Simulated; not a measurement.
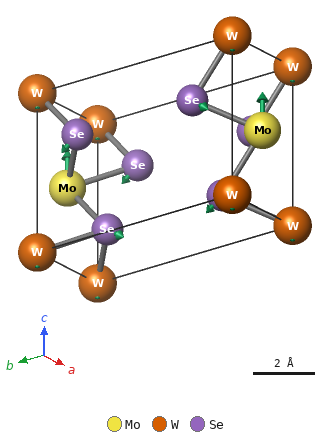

Phonons of a crystal of MoWSe4 (a generated structure), space group Pmm2 (No. 25), at the zone centre. The optical levels lie at 100, 123, 140, 165 (×2), 181, 201, 215, 233, 239, 247, 258, 277, 282, 331 cm⁻¹. One mode is drawn. The green arrows are the displacements of the atoms (eigenvector over the root of the mass), of arbitrary overall length and sign. A ball-and-stick model of the cell of the calculation, seen from a free direction.

Level of theory: DFT PBE, scalar-relativistic, plane waves, PAW. Set-up: plane-wave cutoff 420 eV; k-point mesh 8 × 4 × 6; occupations fixed; no spin polarisation.

Frequencies are those without the non-analytic (LO–TO) term.

**Which of these frequencies is the drawn mode's?**

The level at 282 cm⁻¹. This is the A₁ mode, optical level 13 of 14, counted from below (close levels taken together), infrared- and Raman-active by symmetry. It stretches the shortest Mo–Se bonds (2.55 Å); the kinetic energy is shared as Mo 59 %, Se 40 %, W 1 %. Its infrared intensity is 1.1 (D/Å)²/amu.

Limits of the set-up: without a dispersion correction the spacing of layers or molecules that only dispersion holds together is unreliable.

Timing: the PBE phonon run behind this took 5.8 min on 4 threads of Intel Xeon 6975P-C (Granite Rapids), with a peak memory of 3.7 GiB. Launch command: `dft run input.yaml --threads 4 --pin off --max-ram 8192MiB --backend cpu --events-out ev --progress --plain --runs-dir out`. The host was shared, and the program was a development build.
